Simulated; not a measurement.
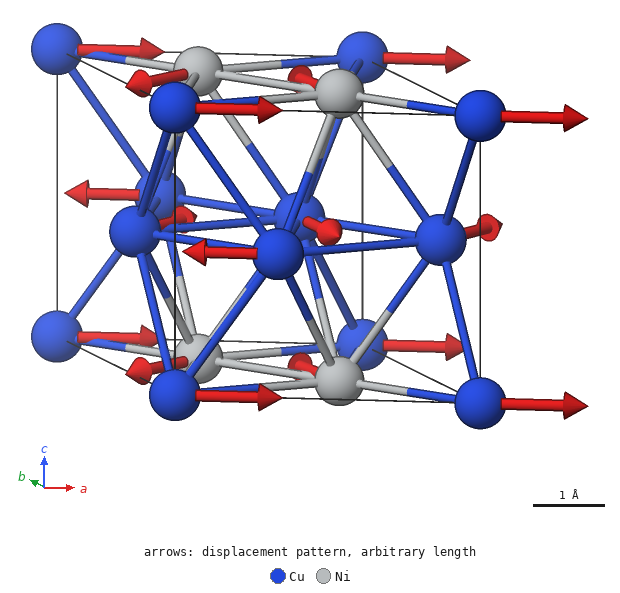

One vibrational mode of solid Cu2Ni (a generated structure) at the zone centre. Displacements are drawn as red arrows; their common scale and sign are arbitrary. The picture is a ball-and-stick view of the cell of the calculation, seen slightly off an axis.

The calculation used DFT PBE, scalar-relativistic, plane waves, PAW.

Input file:
```yaml
crystal:
  lattice:
    - [4.3809083886, 0.0, 0.0]
    - [-2.1904541943, 3.7939779562, 0.0]
    - [0.0, 0.0, 4.176586743]
  atoms:
    - { symbol: Cu, position: [0.0, 0.0, 0.0] }
    - { symbol: Cu, position: [0.0, 0.3372042769, 0.5] }
    - { symbol: Cu, position: [0.6627957231, 0.6627957231, 0.5] }
    - { symbol: Cu, position: [0.3372042769, 0.0, 0.5] }
    - { symbol: Ni, position: [0.6666666667, 0.3333333333, 0.0] }
    - { symbol: Ni, position: [0.3333333333, 0.6666666667, 0.0] }
basis:
  ecutwfc: 420
kpoints:
  mp_grid: { grid: [12, 12, 10] }
hamiltonian:
  xc: pbe
scf:
  occupations: { method: fermi_dirac, width: 0.15 }
output:
  eigenvalues: true
phonons:
  method: dfpt
  eigenvectors: true
  qmesh: [2, 2, 2]
  temperatures: { t_max: 1000, t_step: 100 }
  qpath:
    path:
      - [[0.0, 0.0, 0.0], [0.5, 0.0, 0.0], [0.33333333, 0.33333333, 0.0], [0.0, 0.0, 0.0], [0.0, 0.0, 0.5], [0.5, 0.0, 0.5], [0.33333333, 0.33333333, 0.5], [0.0, 0.0, 0.5]]
      - [[0.5, 0.0, 0.5], [0.5, 0.0, 0.0]]
      - [[0.33333333, 0.33333333, 0.5], [0.33333333, 0.33333333, 0.0]]
    npoints: 8
```

Command:
```bash
dft run input.yaml --threads 4 --pin off --max-ram 8192MiB --backend cpu --events-out ev --progress --plain --runs-dir out
```

The frequencies depend somewhat on the k-mesh and the smearing.

> What mode is this, and where does it lie in the spectrum?

This is the E′ mode (doubly degenerate; one member of the set is drawn) at 238 cm⁻¹, optical level 9 of 10, counted from below, infrared- and Raman-active by symmetry. The kinetic energy is shared as Cu 66 %, Ni 34 %. In this calculation the crystal has no gap, so free carriers would screen its infrared response.

Time and hardware: the PBE phonon run behind this needed 39 min on 4 threads of Intel Xeon at 2.7 GHz, with a peak memory of 4.9 GiB. The host was shared, so the time is rough. The program was a development build.
